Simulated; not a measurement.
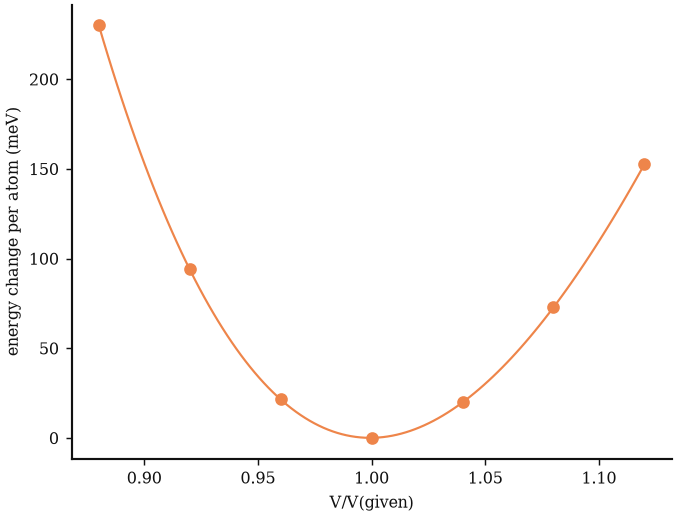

Plotted: energy change per atom against V/V(given) for Re, space group Pm-3m (No. 221).

Structure:
```cif
data_structure
_symmetry_space_group_name_H-M 'P 1'
_symmetry_Int_Tables_number 1
_cell_length_a 2.6172
_cell_length_b 2.6172
_cell_length_c 2.6172
_cell_angle_alpha 90.000
_cell_angle_beta 90.000
_cell_angle_gamma 90.000
_cell_volume 17.93
loop_
_atom_site_label
_atom_site_type_symbol
_atom_site_fract_x
_atom_site_fract_y
_atom_site_fract_z
_atom_site_occupancy
Re1 Re 0.00000 0.00000 0.00000 1
```

Calculation: plane-wave DFT, scalar-relativistic PAW made under PBE with cores redone for the functional, no dispersion; the given relaxed cell is scaled uniformly, energy at zero smearing counts from the unscaled cell, pressure at the given Fermi-Dirac smearing is positive in compression. Level: BLYP, no spin polarisation.

wave cutoff 420 eV; smearing width 0.1 eV; k mesh 13×13×13.

V(given) is 17.93 Å³/atom.

From this curve and the settings, what does the calculation give for the pressure at the same points?

The pressure falls from 38.81 GPa at V/V(given) 0.88 to −20.14 GPa at 1.12, and changes sign near 1.00.

```json
{"V/V(given)": "0.88", "pressure (GPa)": "38.81"}
{"V/V(given)": "0.92", "pressure (GPa)": "23.00"}
{"V/V(given)": "0.96", "pressure (GPa)": "10.27"}
{"V/V(given)": "1.00", "pressure (GPa)": "0.01"}
{"V/V(given)": "1.04", "pressure (GPa)": "-8.24"}
{"V/V(given)": "1.08", "pressure (GPa)": "-14.86"}
{"V/V(given)": "1.12", "pressure (GPa)": "-20.14"}
```

Time and hardware: 7 timed runs behind this (BLYP equation of state) needed 0.94 to 1.5 s of wall time each (median 1.2 s), on 2 threads of Intel Xeon Platinum 8259CL (Skylake/Cascade Lake). Launch command: `dft run input.yaml --threads 2 --pin off --max-ram 5120MiB --backend cpu --events-out ev --progress --plain --runs-dir out`. The hosts were shared, so the times are rough. The program was a development build.
